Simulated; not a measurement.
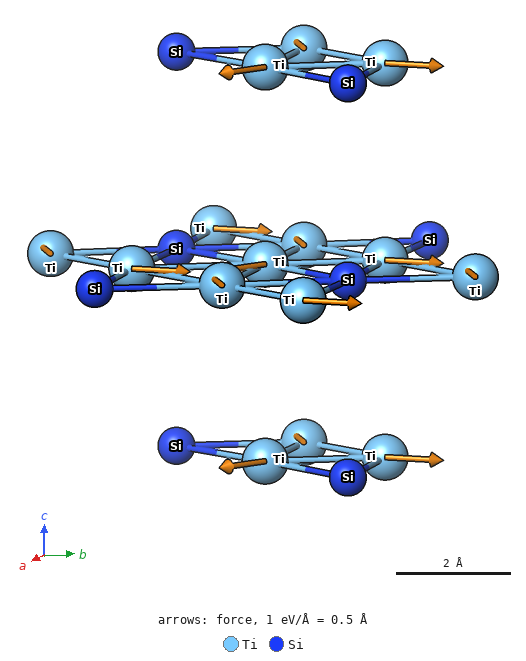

Starting geometry of a crystal of Ti$_{3}$Si (a generated structure, set up in P-6m2) (coarse preliminary run) with the computed forces as orange arrows. A ball-and-stick model of the atoms within 4.2 Å of the atom that moves most (axes of the cell of the calculation), seen slightly off an axis.

Method: DFT PBE, scalar-relativistic, plane waves, PAW. (plane-wave cutoff 420 eV; k-point mesh 6 × 6 × 6; occupations gaussian; smearing width 0.1 eV; no spin polarisation; cell and atoms relaxed; force threshold 0.04 eV/Å; at most 70 steps)

What follows when this structure is relaxed?

It isn't relaxed: the largest force vector, on Ti atoms, is 2.21 eV/Å. The atoms end up moving mostly along the starting forces (cosine between the two patterns 1.00). The energy falls by 1543 meV per atom in 8 accepted moves (10 points after the start). Largest force component: 2.2 eV/Å at the start, 0.00019 eV/Å at the end. Pressure: 48.44 GPa at the start and 0.25 GPa at the end. At 2 points the geometry stayed and the basis and grid were re-selected for the new cell (energy shift of 18.2 meV per atom at most each time). The largest moves relative to the cell, 0.082 Å, are those of Ti atoms. Si stays in place. Cell: a = b 4.551 → 5.349 Å (+17.6 %), c 3.516 → 2.728 Å (−22.4 %). Volume +7.2 %. Among the contacts that change: Si–Si 3.516 → 2.728 Å, Ti–Ti 3.516 → 2.728 Å, Ti–Ti 2.155 → 2.675 Å, Si–Ti 2.276 → 2.675 Å. Among the angles between lasting bonds that change: Ti–Si–Ti 63.5° → 60.0°, Ti–Si–Ti 176.5° → 180.0°, Si–Ti–Si 176.5° → 180.0°. The space group (tolerance 0.01 Å) goes from P-6m2 (No. 187) to P6/mmm (No. 191).

Run time: the PBE cell relaxation behind this (4 atoms in its input) took 59 s on one thread of Intel Xeon at 2.7 GHz, with a peak memory of 0.36 GiB. The command was `dft run input.yaml --threads 1 --pin off --max-ram 2560MiB --backend cpu --events-out ev --progress --plain --runs-dir out`. The host was shared with other jobs. The program was a development build.
